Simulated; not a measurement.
**Band-structure calculation of YP (part 2 of 2)**

YP (F-43m, 2 atoms in the cell); DFT, HSE06, plane waves, PAW, no spin polarisation (unnamed code); cutoff 420 eV, 6×6×6 k-mesh, fixed occupations. The structure was built on a prototype by a generator. The geometry comes from this level: r2SCAN.

Geometry of the input (Å; fractional positions):
```
0.0000  3.1449  3.1449
3.1449  0.0000  3.1449
3.1449  3.1449  0.0000
Y  0.0000  0.0000  0.0000
P  0.2500  0.2500  0.2500
```

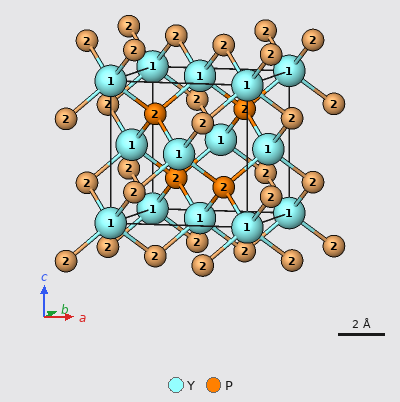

Figure 1. The input geometry (ball-and-stick view of the cell 4 times as large as that of the calculation, set on its symmetry axes, seen slightly off an axis; neighbours outside the cell are drawn fainter; atoms are numbered from 1 in the order of the input). An atom can appear more than once, as a periodic image.

### Log, continued
```
SCF iter   1: F=—  HF=-4606.591252 eV  |F-HF|=—  |Δ(HF+E_count)|=         —  Δρ=1.54e-3  dr2=2.35e-3  ethr=1.77e-3  ⟨swp⟩=7.1  Hψ=916  notcnv=0
preconditioner: auto → none  [insulator: Δε(μ)=1.653 eV  Ē_g=6.514 eV  n_scr=14 (ndim 8)  ℏωp=13.3 eV  f_vac=0.000]
SCF iter   2: F=—  HF=-4606.591427 eV  |F-HF|=—  |Δ(HF+E_count)|=   1.76e-4  Δρ=6.88e-4  dr2=3.86e-4  ethr=1.47e-5  ⟨swp⟩=4.0  Hψ=642  notcnv=0
iter 3 solved again at ethr=2.35e-7 eV; its pass at ethr=2.41e-6 eV (dr2=3.76e-5 eV) is discarded
SCF iter   3: F=-4606.591499 eV  HF=-4606.591416 eV  |F-HF|=8.33e-5  |Δ(HF+E_count)|=   1.15e-5  Δρ=3.28e-4  dr2=3.75e-5  ethr=2.35e-7  ⟨swp⟩=2.0  Hψ=987  notcnv=0
SCF 1 stopped early in 3 iterations: F = -4606.591499 eV  dr2 = 3.75e-5
  greatest PAW one-centre occupation: 0.993 electrons in one spin orbital (limit 2), on the Y atom at site 0 (counted from 0), in its partial waves of l = 0
Initial density: handed on by an earlier stage of this run
Initial wavefunctions: those handed on with the density
Functional: x = pbe(κ = 0.804, μ = 0.2195149727645171) + 0.25 (exact − pbe) at short range (hse, ω = 0.20786987370883472 Å⁻¹), c = pbe(β = 0.06672455060314922); HSE06 as pw.x's `hse` composes it (authors' and Libxc's form: `xc: wpbeh`)
Exchange kernel: α = 0.2500, screened, ω = 0.2079 Å⁻¹, Wigner–Seitz truncation, v(0) = 1046.8782 eV·Å³, q-mesh 6×6×6, nearest image of the exchange supercell L = 26.69 Å, pair-density grid 18×18×18, without the augmentation charges, whose exchange is taken in its separable form by FFT convolution over the k-point mesh (sized by the pseudopotential files, 25×25×25 at the most), smooth part of the exact exchange by density-matrix convolution
Frozen-core exchange: fock
SCF iter   1: F=—  HF=-4609.754103 eV  |F-HF|=—  |Δ(HF+E_count)|=         —  Δρ=4.39e-3  dr2=2.83e-2  ethr=2.35e-6  ⟨swp⟩=7.1  Hψ=1053  notcnv=0
preconditioner: auto → none  [insulator: Δε(μ)=2.415 eV  Ē_g=7.843 eV  n_scr=14 (ndim 8)  ℏωp=13.3 eV  f_vac=0.000]
SCF iter   2: F=—  HF=-4609.744655 eV  |F-HF|=—  |Δ(HF+E_count)|=   9.45e-3  Δρ=1.85e-3  dr2=2.33e-3  ethr=2.35e-6  ⟨swp⟩=4.8  Hψ=833  notcnv=0
SCF iter   3: F=—  HF=-4609.750455 eV  |F-HF|=—  |Δ(HF+E_count)|=   5.80e-3  Δρ=1.17e-3  dr2=9.33e-4  ethr=2.35e-6  ⟨swp⟩=4.0  Hψ=698  notcnv=0
SCF iter   4: F=—  HF=-4609.750202 eV  |F-HF|=—  |Δ(HF+E_count)|=   2.54e-4  Δρ=4.79e-4  dr2=1.13e-4  ethr=2.35e-6  ⟨swp⟩=3.0  Hψ=554  notcnv=0
SCF iter   5: F=—  HF=-4609.750190 eV  |F-HF|=—  |Δ(HF+E_count)|=   1.15e-5  Δρ=3.19e-5  dr2=3.30e-5  ethr=5.22e-7  ⟨swp⟩=2.2  Hψ=451  notcnv=0
SCF iter   6: F=—  HF=-4609.750466 eV  |F-HF|=—  |Δ(HF+E_count)|=   2.75e-4  Δρ=1.86e-4  dr2=5.26e-5  ethr=2.50e-9  ⟨swp⟩=5.4  Hψ=876  notcnv=0
SCF iter   7: F=-4609.750447 eV  HF=-4609.750447 eV  |F-HF|=2.68e-7  |Δ(HF+E_count)|=   1.82e-5  Δρ=2.02e-5  dr2=8.64e-7  ethr=2.50e-9  ⟨swp⟩=5.0  Hψ=791  notcnv=0
SCF 2 stopped early in 7 iterations: F = -4609.750447 eV  dr2 = 8.64e-7
  greatest PAW one-centre occupation: 0.995 electrons in one spin orbital (limit 2), on the Y atom at site 0 (counted from 0), in its partial waves of l = 0
hybrid outer 1: dexx = +7.488e-3 eV, tail = 1.01e-5 eV
Exchange kernel: α = 0.2500, screened, ω = 0.2079 Å⁻¹, Wigner–Seitz truncation, v(0) = 1046.8782 eV·Å³, q-mesh 6×6×6, nearest image of the exchange supercell L = 26.69 Å, pair-density grid 18×18×18, without the augmentation charges, whose exchange is taken in its separable form by FFT convolution over the k-point mesh (sized by the pseudopotential files, 25×25×25 at the most), smooth part of the exact exchange by density-matrix convolution
Frozen-core exchange: fock
SCF iter   1: F=—  HF=-4609.750504 eV  |F-HF|=—  |Δ(HF+E_count)|=         —  Δρ=4.85e-5  dr2=1.62e-6  ethr=3.14e-7  ⟨swp⟩=3.2  Hψ=503  notcnv=0
preconditioner: auto → none  [insulator: Δε(μ)=2.374 eV  Ē_g=7.747 eV  n_scr=14 (ndim 8)  ℏωp=13.3 eV  f_vac=0.000]
SCF iter   2: F=—  HF=-4609.750503 eV  |F-HF|=—  |Δ(HF+E_count)|=   5.46e-7  Δρ=1.45e-5  dr2=8.43e-8  ethr=9.15e-9  ⟨swp⟩=3.1  Hψ=559  notcnv=0
SCF iter   3: F=—  HF=-4609.750504 eV  |F-HF|=—  |Δ(HF+E_count)|=   3.38e-7  Δρ=5.22e-6  dr2=3.32e-8  ethr=2.04e-10  ⟨swp⟩=4.8  Hψ=691  notcnv=0  defer=3
SCF iter   4: F=-4609.750503 eV  HF=-4609.750503 eV  |F-HF|=9.64e-11  |Δ(HF+E_count)|=   1.08e-8  Δρ=4.99e-7  dr2=1.24e-9  ethr=1.91e-10  ⟨swp⟩=3.0  Hψ=548  notcnv=0
SCF 3 converged in 4 iterations: F = -4609.750503 eV  dr2 = 1.24e-9
  Residual-converged pass: ⟨swp⟩=3.0  Hψ=432  notcnv=0  max |occ|·‖R‖ = 2.3e-6 eV (tolerance 2.4e-6 eV)  dr2=1.24e-9  dr2_onsite=3.24e-12  max |Δocc| = 0.0e0
hybrid outer 2: dexx = +4.886e-7 eV, tail = 6.57e-9 eV, Δε = 9.96e-4 eV (about 2.49e-5 eV left of the loop's levels)
the search or the solves at the SCF's close seem to have found levels that the self-consistency loop had missed (the run counts 2). By its estimate they hold under 1e-12 electrons; where the run keeps them, the occupations were computed again with them
NSCF: frozen V_eff on 7 k-points
hybrid SCF converged: 2 outer / 11 inner (+3 warm-up), last move |dexx| = 4.89e-7 eV, tail = 6.57e-9 eV
Stability not checked: this state was not tested for a lower state beside it, because the functional holds exact exchange (a hybrid, or Hartree-Fock), whose exchange loop this test does not read (fock_operator; see scf.lower_state_search)
Free energy (F): -4609.750504 eV
Frozen-core exchange: fock
Harris-Foulkes:  -4609.750504 eV  (|F-HF|=9.64e-11)
Internal energy: -4609.750504 eV  (E = F + TS)
E sigma→0 (E₀):  -4609.750504 eV
Fermi energy:    4.592021 eV
--- Per-component energies (eV) ---
  E_band       = -177.131619
  E_kinetic    = 373.428310
  E_local      = -842.614197  (includes V_loc(G=0)·N_el)
  E_nonlocal   = 83.501943
  E_hartree    = 276.110001
  E_xc         = -188.831348
  E_vxc        = -207.431651  (∫ρ·V_xc dr)
  E_exx        = -35.019238  (= α·E_x^exact, valence–valence)
  E_paw        = -3408.653947  (= ΣΔE_a)
  E_vpaw       = -66.197706  (= ΣTr[D̂ρ^β])
  E_aug_tail   = 0.000006  (compensation charges beyond the density's cutoff)
  E_ewald      = -867.215787
  E_core_change = -0.456247  (= ΣΔE_core)
  E_smearing   = -0.000000  (= −TS)
  E_closure    = -0.000000  (closes the sum)
  Σ components = -4609.750504   (vs F -4609.750504, Δ=9.09e-13)
--- Forces (eV/Å), atoms counted from 1 ---
  atom   1  Y      0.00000000    -0.00000000    -0.00000000
  atom   2  P      0.00000000    -0.00000000    -0.00000000
  max |Σ_I F_I| component: 2.54e-16 eV/Å
--- Stress (GPa, compression-positive) ---
       -0.204160       0.000000      -0.000000
       -0.000000      -0.204160       0.000000
       -0.000000       0.000000      -0.204160
  P = ⅓ Tr σ = -0.2042 GPa (-2.042 kbar)
--- Band table (eV; the first three rows and the last of 16) ---
  k-point 0: bands = ["-39.8620", "-18.4906", "-18.4906", "-18.4906", "-4.9037", "3.7588", "3.7588", "3.7588", "8.3494", "9.0744", "9.0744", "12.6393"]
  k-point 1: bands = ["-39.8607", "-18.5209", "-18.4951", "-18.4951", "-4.7295", "3.3579", "3.8608", "3.8608", "8.9082", "8.9082", "9.2190", "12.0337"]
  k-point 2: bands = ["-39.8582", "-18.5809", "-18.5040", "-18.5040", "-4.3727", "2.8821", "4.0377", "4.0377", "9.0060", "9.0060", "9.7054", "11.0857"]
  k-point 15: bands = ["-39.8552", "-18.5968", "-18.5468", "-18.5348", "-3.9557", "2.8751", "3.9411", "4.5559", "7.0199", "8.7894", "10.0346", "10.4567"]
```

### File bands.tsv
```
# k_distance	band_0	band_1	band_2	band_3	band_4	band_5	band_6	band_7	band_8	band_9	band_10	band_11
# fermi_ev = 4.592021
# lock_threshold_ev = 1e-6
# [0, 0, 0] at k_distance = 0.000000
# [-0.5, -0.5, 0] at k_distance = 0.998950
# [-0.375, -0.375, 0.25] at k_distance = 1.352132
# [-0.375, 0, 0.375] at k_distance = 1.963861
# [0, 0, 0.5] at k_distance = 2.575590
# [-0.5, -0.25, 0.25] at k_distance = 3.281955
# [0, 0.5, 0.5] at k_distance = 4.398814
# levels_relative_to = fermi_ev
# free_energy_ev = -4609.750504
# largest_residual_norms_ev = 5.858e-4 1.541e-4 1.534e-4 1.535e-4 2.155e-4 9.241e-4 7.316e-4 8.909e-4 2.928e-3 2.289e-3 2.069e-3 2.164e-3
0.000000	-44.453998	-23.082572	-23.082572	-23.082572	-9.495739	-0.833237	-0.833237	-0.833237	3.757409	4.482424	4.482424	8.047252
0.998950	-44.447253	-23.200955	-23.126439	-23.126439	-8.545488	-2.142843	0.000000	0.000000	2.372948	4.441605	5.631561	5.631561
1.352132	-44.447393	-23.187590	-23.144525	-23.118099	-8.567976	-1.692172	-0.669073	-0.124600	2.595774	4.529847	4.753851	6.588752
1.963861	-44.447393	-23.187590	-23.144525	-23.118099	-8.567976	-1.692172	-0.669073	-0.124600	2.595774	4.529847	4.753851	6.588752
2.575590	-44.448918	-23.202662	-23.100538	-23.100538	-8.782874	-1.835436	-0.484028	-0.484028	4.531235	4.870378	4.870378	6.200859
3.281955	-44.447249	-23.183145	-23.144628	-23.126971	-8.548473	-1.340851	-1.097091	-0.047764	2.445863	4.148018	5.440415	5.952885
4.398814	-44.447253	-23.200955	-23.126439	-23.126439	-8.545488	-2.142843	0.000000	0.000000	2.372948	4.441605	5.631561	5.631561
```

### File v_z.tsv
```
# z_ang	v_es[eV]	v_tot[eV]
# format = dft-planar-average/11
# xc	hse06
# density_cutoff_ev	1680
# datasets	Y=:simpson_from_first_knot:soft:fock:shift=0	P=:simpson_from_first_knot:soft:fock:shift=0
# lattice	0.000000000	3.144895473	3.144895473
# lattice	3.144895473	0.000000000	3.144895473
# lattice	3.144895473	3.144895473	0.000000000
# sites	2
# site	39	0.000000000	0.000000000	0.000000000
# site	15	1.572447737	1.572447737	1.572447737
0.000000	-2.463782e0	-1.133972e1
0.148252	-2.872515e0	-1.193202e1
0.296504	-3.248860e0	-1.237907e1
0.444755	-3.542502e0	-1.264140e1
0.593007	-3.606009e0	-1.258862e1
0.741259	-3.311375e0	-1.212696e1
0.889511	-2.641363e0	-1.124305e1
1.037763	-1.695237e0	-1.003203e1
1.186014	-5.990566e-1	-8.631509e0
1.334266	6.120486e-1	-7.105776e0
1.482518	2.004921e0	-5.406751e0
1.630770	3.587608e0	-3.528701e0
1.779022	5.222773e0	-1.624579e0
1.927273	6.699317e0	1.112786e-1
2.075525	7.820913e0	1.486246e0
2.223777	8.513928e0	2.422420e0
2.372029	8.852041e0	3.000499e0
2.520281	8.931101e0	3.287700e0
2.668532	8.788110e0	3.326185e0
2.816784	8.451469e0	3.109410e0
2.965036	7.942607e0	2.657644e0
3.113288	7.271113e0	2.062178e0
3.261539	6.381586e0	1.140197e0
3.409791	5.210584e0	-3.038105e-1
3.558043	3.810927e0	-2.147153e0
3.706295	2.335316e0	-4.180373e0
3.854547	9.456266e-1	-6.170818e0
4.002798	-2.516325e-1	-7.935207e0
4.151050	-1.213702e0	-9.395686e0
4.299302	-1.941954e0	-1.052235e1
```

### Results in brief

- outcome: converged
- space group (tolerance 0.01 Å): F-43m (216)
- electrons treated: 16
- free energy: −4609.7505 eV
- Fermi energy: 4.592 eV
- gap on the k-point mesh: 2.37 eV
- pressure: −0.20 GPa
- largest force (length of the vector): under 0.001 eV/Å
- hardware: 2 threads of Arm Neoverse V1, 24 GiB of memory available, shared host
- wall time: 72 s (CPU time 2.3 min)
- peak memory: 1.6 GiB

The program warns: the exchange loop's threshold is looser than advised for the stress; the SCF threshold is looser than advised for the printed stress.
